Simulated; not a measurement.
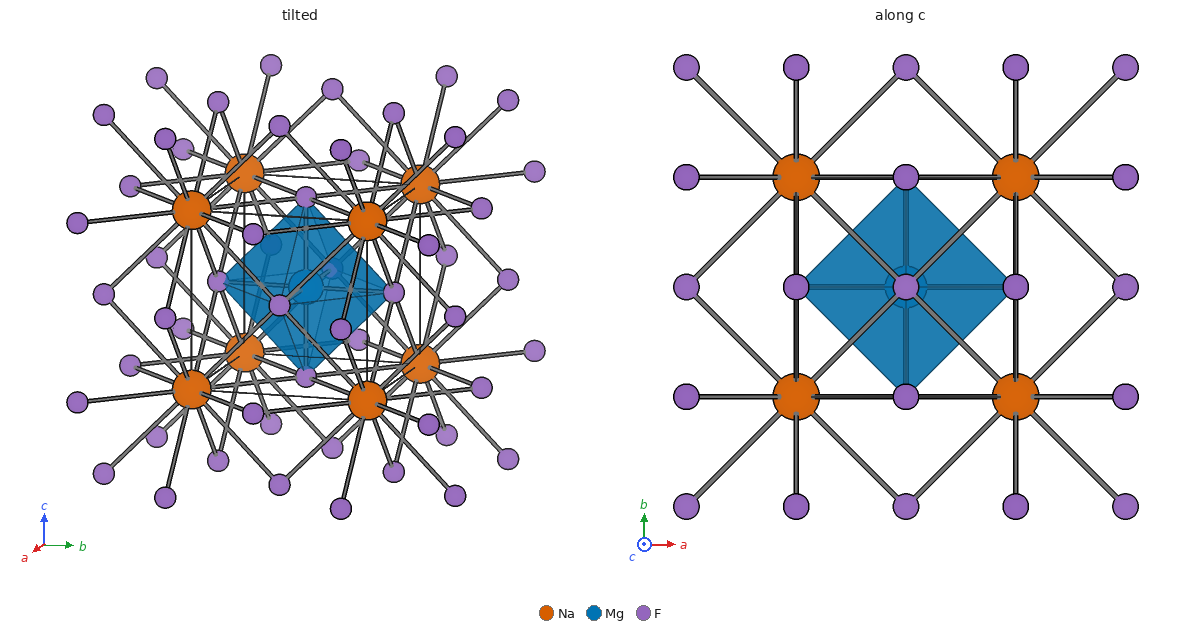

We look at a polyhedral model of the crystal slightly off an axis and along the c axis. The edges of the conventional unit cell are marked. A few atoms beyond the faces are included.

NaMgF$_{3}$, cubic perovskite, space group Pm-3m (No. 221), a = 3.867 Å, b = 3.867 Å, c = 3.867 Å, α = 90.00°, β = 90.00°, γ = 90.00°. The structure was taken from a structure type filled with these elements by a generator (whether the compound takes this form wasn't checked). The cell was then strained or its atoms displaced on purpose. It was run through an electronic-structure code as a DFT input.

This one geometry was computed with an electronic-structure code (DFT, plane waves, PAW) at three levels of theory: PBE, HSE06 and r2SCAN. It was relaxed with r2SCAN and then strained.

Question: Which level gives the highest pressure at this volume, and what does that say about its equilibrium volume?

Answer: Highest: PBE (5.4 GPa), which points to the largest equilibrium volume. Lowest, with the smallest volume: r2SCAN (1.3 GPa). Levels within 0.5 GPa of each other can't be told apart.

Question: How does the band gap change with the level of theory?

Answer: PBE: a gap of 6.24 eV, indirect; r2SCAN: a gap of 7.14 eV, indirect; HSE06: a gap of 8.43 eV, indirect.

Question: Collect the results in a table.

Answer:
| level | cutoff (eV) | k-mesh of the run's cell | gap (eV) | pressure (GPa) |
| --- | --- | --- | --- | --- |
| PBE | 420 | 6×6×6 | 6.24 | 5.4 |
| HSE06 | 420 | 4×4×4 | 8.43 | 2.5 |
| r2SCAN | 500 | 6×6×6 | 7.14 | 1.3 |

Gaps are taken on the k-mesh, the band path or extra points of each run.

Wall time of the runs with 5 atoms in the input: PBE single point, 1.1 s; r2SCAN single point, 2.5 s; HSE06 single point, 17 s. They ran on 2 threads (processor not recorded). The times give a sense of scale, and aren't a controlled comparison. The program was a development build.
